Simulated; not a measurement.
# Band-structure calculation of MgZn3O4 (part 1 of 2)

MgZn3O4 (I-43m, 8 atoms in the cell), computed with DFT, r2SCAN+rVV10, plane waves, PAW, no spin polarisation.

The structure was built on a prototype by a generator; it need not be a known phase. The geometry comes from this level: r2scan-rvv10.

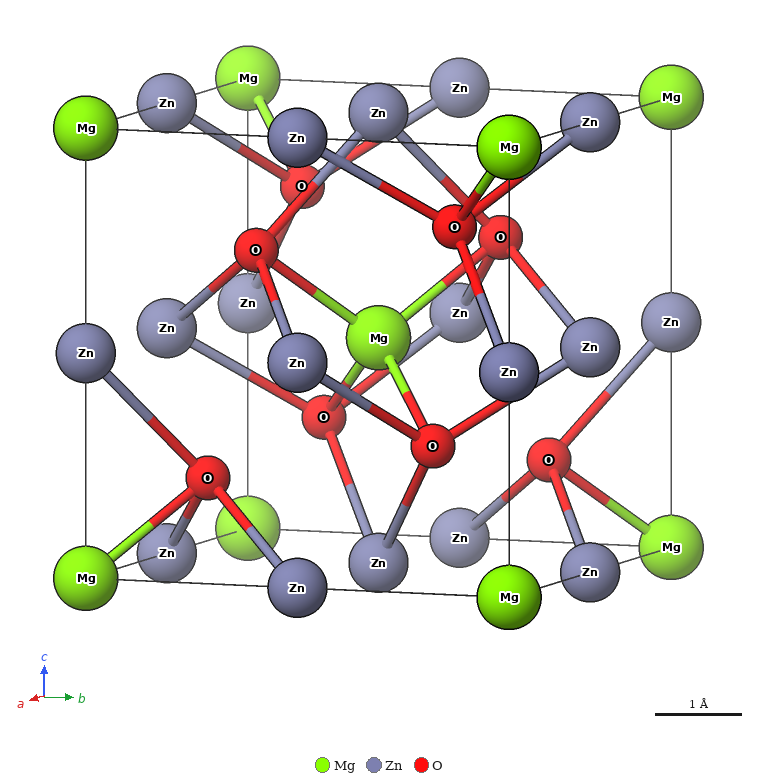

Figure 1. The structure (ball-and-stick view of the cell 2 times as large as that of the calculation, set on its symmetry axes, seen slightly off an axis).

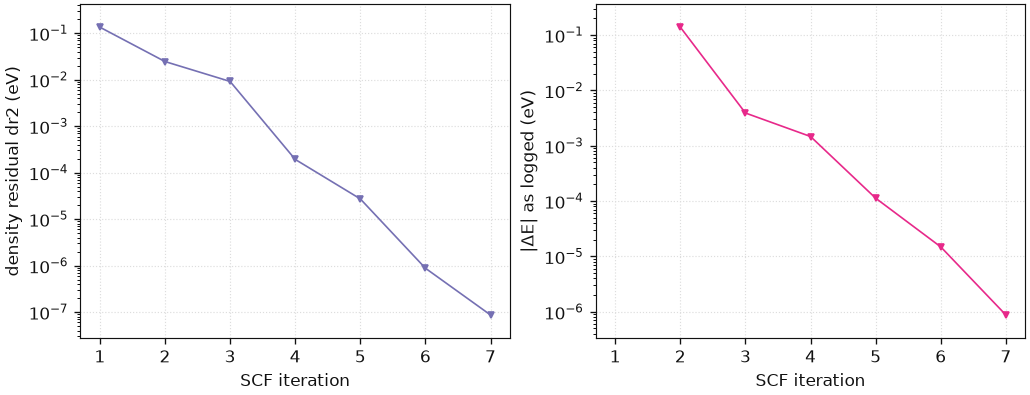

Figure 2. Convergence of the self-consistent field: density residual dr2 and size of the energy change against the SCF iteration. The residual falls at every step.

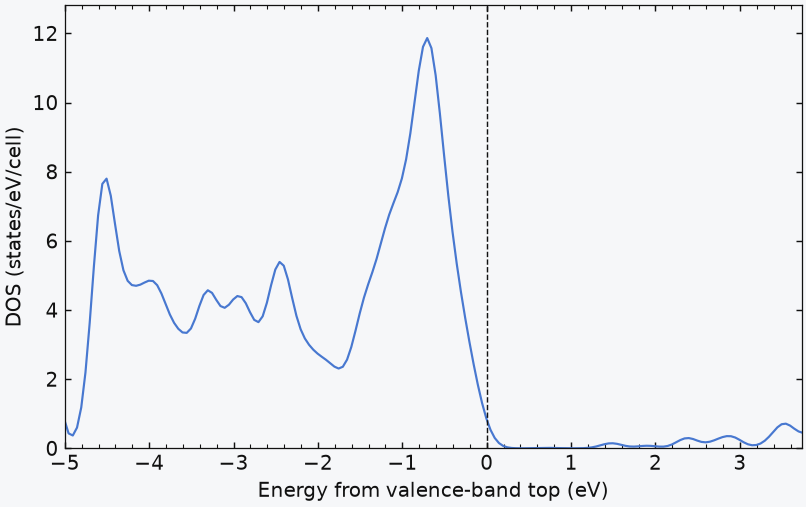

Figure 3. Density of states (the curve is built from the levels of the k mesh with Gaussians 0.3 eV wide, which also blur the band edges), with energies from the valence-band top. There is a gap of 0.73 eV on the k-point mesh. Small ripples come from the finite k-point mesh.

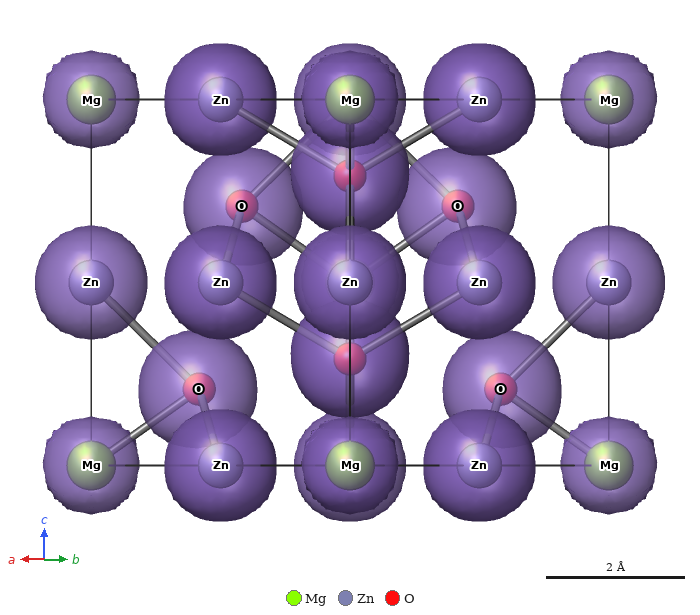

Figure 4. Isosurface of the valence electron density at 0.6 e/Å³ (purple), seen along [110]. Sticks mark near contacts. The outline is the cell set on symmetry axes. At this value the density breaks into separate islands; it holds about 80 % of the electrons treated as valence (semicore included). It is pinched off along the Mg–O (1.93 Å) and Zn–O (2.21 Å) contacts. On the grid the lowest density along these lines, outside the cores, is 0.42 e/Å³ (Mg–O, 1.93 Å) and 0.36 e/Å³ (Zn–O, 2.21 Å). The plotted fields are those of the smooth pseudo-waves, so they aren't physical inside the PAW spheres.

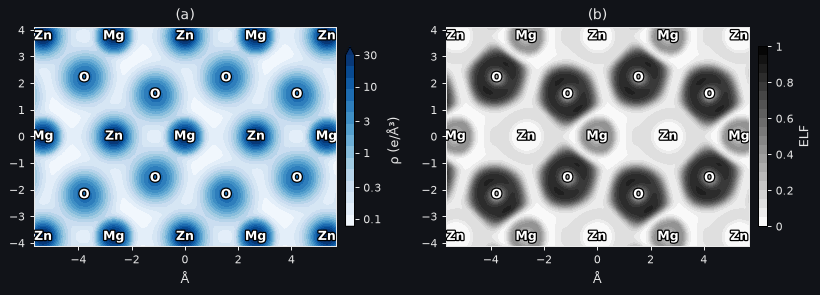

Figure 5. (a) valence electron density; (b) electron localisation function on the (11̄0) plane of the conventional cell. Atoms in the plane: Mg, Zn and O. Mg–O (1.93 Å): the density is about 0.51 e/Å³ at the midpoint; the ELF is about 0.35 at the midpoint. Zn–O (2.21 Å): ρ is about 0.37 e/Å³ halfway; the ELF is about 0.20 at the midpoint. Away from the nuclei the density in this plane falls to 0.08 e/Å³ at its lowest.

The input that produced these results follows, with the program's output.

The input
```yaml
crystal:
  lattice:
    - [-2.6642563734, 2.6642563734, 2.6642563734]
    - [2.6642563734, -2.6642563734, 2.6642563734]
    - [2.6642563734, 2.6642563734, -2.6642563734]
  atoms:
    - { symbol: Mg, position: [0.0, 0.0, 0.0] }
    - { symbol: Zn, position: [0.0, 0.5, 0.5] }
    - { symbol: Zn, position: [0.5, 0.0, 0.5] }
    - { symbol: Zn, position: [0.5, 0.5, 0.0] }
    - { symbol: O, position: [0.4173010504, 0.0, 0.0] }
    - { symbol: O, position: [0.0, 0.4173010504, 0.0] }
    - { symbol: O, position: [0.0, 0.0, 0.4173010504] }
    - { symbol: O, position: [0.5826989496, 0.5826989496, 0.5826989496] }
kpoints:
  mp_grid: { grid: [8, 8, 8] }
  band_path:
    path:
      - [0.0, 0.0, 0.0]
      - [0.5, -0.5, 0.5]
      - [0.0, 0.0, 0.5]
      - [0.25, 0.25, 0.25]
    npoints: 1
hamiltonian:
  xc: r2scan
  dispersion: rvv10
scf:
  occupations: { method: fermi_dirac, width: 0.03 }
  n_extra_bands: 6
output:
  forces: true
  stress: true
  eigenvalues: true
  write_density: true
  write_potential: true
  elf: true
  volumetric_format: npy
```

Command:
```bash
dft run input.yaml --threads 4 --pin off --max-ram 4608MiB --backend cpu --events-out ev --progress --plain --runs-dir out
```

Output
```
scf.n_extra_bands = 6 over 35 filled bands (N_el = 70.0): the run solves 41 bands
Engine: dft, aarch64-unknown-linux-gnu
Pseudopotentials: kind: paw
Pseudopotential: Mg, paw, valence charge 10, recommended cutoff 500 eV (meta_gga), Mg.paw
Pseudopotential: Zn, paw, valence charge 12, recommended cutoff 500 eV (meta_gga), Zn.paw
Pseudopotential: O, paw, valence charge 6, recommended cutoff 500 eV (meta_gga), O.paw
Functional definition: r2SCAN+rVV10
  parameter k0 = 0.174
  parameter k1 = 0.065
  parameter a1 = 4.9479
  exchange = r2scan_x(k0 = k0, k1 = k1, a1 = a1)
  correlation = r2scan_c + rvv10(11.95, 0.0093)
Crystal: 8 atoms, lattice volume = 75.646 Å³
Basis set: ecut = 500 eV, 1961 PW (Γ), exchange–correlation on 160×160×160 points (64 copies of the dense FFT grid, shifted against one another)
Bands: 41, of which v1, the nominal top of the filled ones, is band 35 counted from 1 (34 counted from 0)
Symmetry: 24 space group operations
Space group: I-43m (ITA 217), of the structure as read, at distance tolerance 4.2e-5 Å
k-points: 29 of 512 (time reversal used)
Non-local potential: Mg, projectors of the file, l = 0: 3, l = 1: 2, l = 2: 1
Non-local potential: Zn, projectors of the file, l = 0: 2, l = 1: 2, l = 2: 3, l = 3: 1
Non-local potential: O, projectors of the file, l = 0: 2, l = 1: 2, l = 2: 1
PAW form: soft (Blöchl's): semilocal exchange-correlation on the pseudo side does not see the compensation charge
rVV10 density: all electrons in the spheres
PAW frozen core: Mg, regenerated for the run's functional (the file was generated under x = pbe(κ = 0.804, μ = 0.2195149727645171), c = pbe(β = 0.06672455060314922))
PAW frozen core: Zn, regenerated for the run's functional (the file was generated under x = pbe(κ = 0.804, μ = 0.2195149727645171), c = pbe(β = 0.06672455060314922))
PAW frozen core: O, regenerated for the run's functional (the file was generated under x = pbe(κ = 0.804, μ = 0.2195149727645171), c = pbe(β = 0.06672455060314922))
PAW one-centre angular grid: Mg, 302 points (default); XC on 224 Gauss nodes
PAW one-centre angular grid: Zn, 590 points (default); XC on 261 of its mesh's 2673 points in the sphere
PAW one-centre angular grid: O, 302 points (default); XC on 160 Gauss nodes
Initial density: superposition of atomic densities (neutral atoms: chi_scale 0, normalization atom), corrected by the library's trained network
Initial wavefunctions: pseudopotential atomic-orbital guess
Functional: x = r2scan, c = r2scan + rvv10(b = 11.95, C = 0.0093); τ floored in thin density (d = 2e-4 eV/Å³)
SCF iter   1: F=—  HF=-14173.330837 eV  |F-HF|=—  |Δ(HF+E_count)|=         —  Δρ=1.94e-2  dr2=1.35e-1  dr2_τ=1.93e-1  ethr=1.77e-3  ⟨swp⟩=6.2  Hψ=4816  notcnv=0  defer=2
preconditioner: auto → Resta (q_TF=auto, 2.693 Å⁻¹)  ε∞=7.4  [insulator: Δε(μ)=0.752 eV  Ē_g=13.335 eV  σ=0.030 eV  W_gap=1.00  n_scr=18 (ndim 8)  ℏωp=33.6 eV  f_vac=0.000  D(μ)=0.00/eV (n_scr^D=0)  ε∞_Penn≈7.4]
SCF iter   2: F=—  HF=-14173.469595 eV  |F-HF|=—  |Δ(HF+E_count)|=   1.39e-1  Δρ=6.45e-3  dr2=2.46e-2  dr2_τ=1.16e-3  ethr=1.94e-4  ⟨swp⟩=2.2  Hψ=2497  notcnv=0  defer=36
SCF iter   3: F=—  HF=-14173.465681 eV  |F-HF|=—  |Δ(HF+E_count)|=   3.91e-3  Δρ=5.10e-3  dr2=9.18e-3  dr2_τ=5.43e-4  ethr=3.52e-5  ⟨swp⟩=2.0  Hψ=2053  notcnv=0  defer=36
SCF iter   4: F=—  HF=-14173.464207 eV  |F-HF|=—  |Δ(HF+E_count)|=   1.47e-3  Δρ=6.77e-4  dr2=1.93e-4  dr2_τ=4.57e-5  ethr=1.31e-5  ⟨swp⟩=2.6  Hψ=1854  notcnv=0  defer=36
SCF iter   5: F=—  HF=-14173.464320 eV  |F-HF|=—  |Δ(HF+E_count)|=   1.13e-4  Δρ=2.49e-4  dr2=2.73e-5  dr2_τ=2.33e-6  ethr=2.76e-7  ⟨swp⟩=2.4  Hψ=1979  notcnv=0  defer=36
SCF iter   6: F=—  HF=-14173.464335 eV  |F-HF|=—  |Δ(HF+E_count)|=   1.49e-5  Δρ=3.19e-5  dr2=8.80e-7  dr2_τ=1.60e-8  ethr=3.90e-8  ⟨swp⟩=2.3  Hψ=1897  notcnv=0  defer=36
SCF iter   7: F=-14173.464336 eV  HF=-14173.464336 eV  |F-HF|=5.75e-9  |Δ(HF+E_count)|=   8.77e-7  Δρ=1.21e-5  dr2=8.68e-8  dr2_τ=5.48e-9  ethr=1.43e-10  ⟨swp⟩=13.5  Hψ=11185  notcnv=0
SCF 1 converged in 7 iterations: F = -14173.464336 eV  dr2 = 8.68e-8
  greatest PAW one-centre occupation: 1.000 electrons in one spin orbital (limit 2), on the Mg atom at site 0 (counted from 0), in its partial waves of l = 0
NSCF: frozen V_eff on 4 k-points
SCF converged after 7 iterations
Free energy (F): -14173.464336 eV
Harris-Foulkes:  -14173.464336 eV  (|F-HF|=5.75e-9)
Internal energy: -14173.464336 eV  (E = F + TS)
E sigma→0 (E₀):  -14173.464336 eV
Entropy (-TS):   -0.000000 eV (-0.000 meV/atom)
Fermi energy:    10.083225 eV
--- Per-component energies (eV) ---
  E_band       = -86.098422
  E_kinetic    = 1176.514136
  E_local      = -6601.918238  (includes V_loc(G=0)·N_el)
  E_nonlocal   = 2156.207364
  E_hartree    = 2605.929739
  E_xc         = -687.925247
  E_vxc        = -620.749203  (∫ρ·V_xc dr)
  E_paw        = -6500.214050  (= ΣΔE_a)
  E_vpaw       = -1445.796208  (= ΣTr[D̂ρ^β])
  E_aug_tail   = 0.002983  (compensation charges beyond the density's cutoff)
  E_vtau       = 37.779841  (kinetic-family band-sum trace: ∫τ·v_τ [+ j·A + Jᵃ·Aᵃ] dr)
  E_ewald      = -6321.359195
  E_core_change = -0.701828  (= ΣΔE_core)
  E_smearing   = -0.000000  (= −TS)
  E_closure    = 0.000000  (closes the sum)
  Σ components = -14173.464336   (vs F -14173.464336, Δ=0.00e0)
```

The r2SCAN+rVV10 single point behind this (8 atoms in its input) needed 11 s on 4 threads of Arm Neoverse V1, with a peak memory of 0.65 GiB. The host was shared, and the program was a development build.
